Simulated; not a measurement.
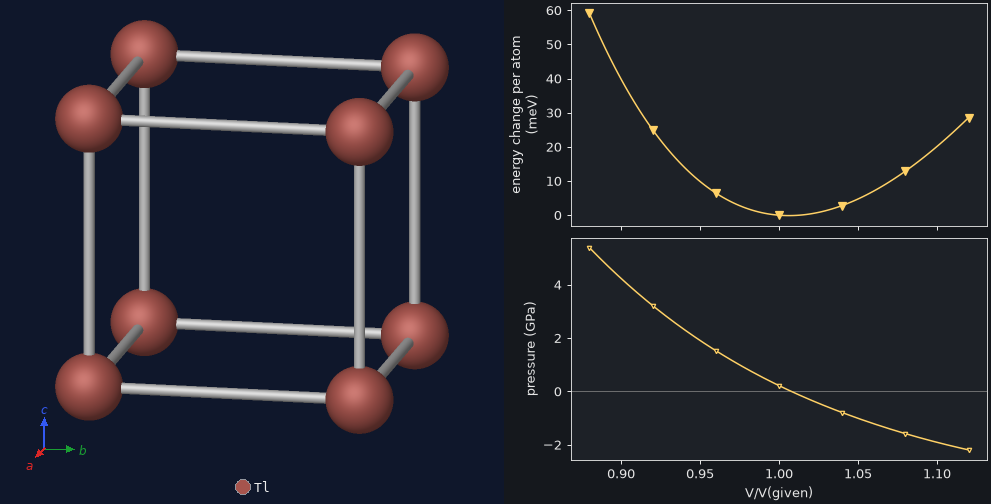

The plot gives the computed energy change per atom and pressure against V/V(given) for Tl, space group Pm-3m (No. 221). The conventional cell is drawn beside the plot.

Cell as given: a = 3.182 Å, b = 3.182 Å, c = 3.182 Å, α = 90.00°, β = 90.00°, γ = 90.00°; 1 atom.

Method: plane-wave DFT, scalar-relativistic PAW made under PBE with cores redone for the functional, no dispersion; the given relaxed cell is scaled uniformly, energy at zero smearing counts from the unscaled cell, pressure at the given Fermi-Dirac smearing is positive in compression. Level: r2SCAN, no spin polarisation.

| setting | value |
| --- | --- |
| wave cutoff | 500 eV |
| smearing width | 0.1 eV |
| k mesh | 11×11×11 |

V(given) is 32.21 Å³/atom.

The numbers behind the figure:

```csv
V/V(given),energy change per atom (meV),pressure (GPa)
0.88,59.10,5.39
0.92,25.02,3.22
0.96,6.50,1.53
1.00,0.00,0.22
1.04,2.83,-0.79
1.08,12.89,-1.58
1.12,28.56,-2.19
```

Cost: 7 timed runs behind this (r2SCAN equation of state) needed 3.1 to 5.7 s of wall time each (median 4.7 s), on one thread of Intel Xeon Platinum 8259CL (Skylake/Cascade Lake). The hosts were shared with other jobs. The program was a development build.
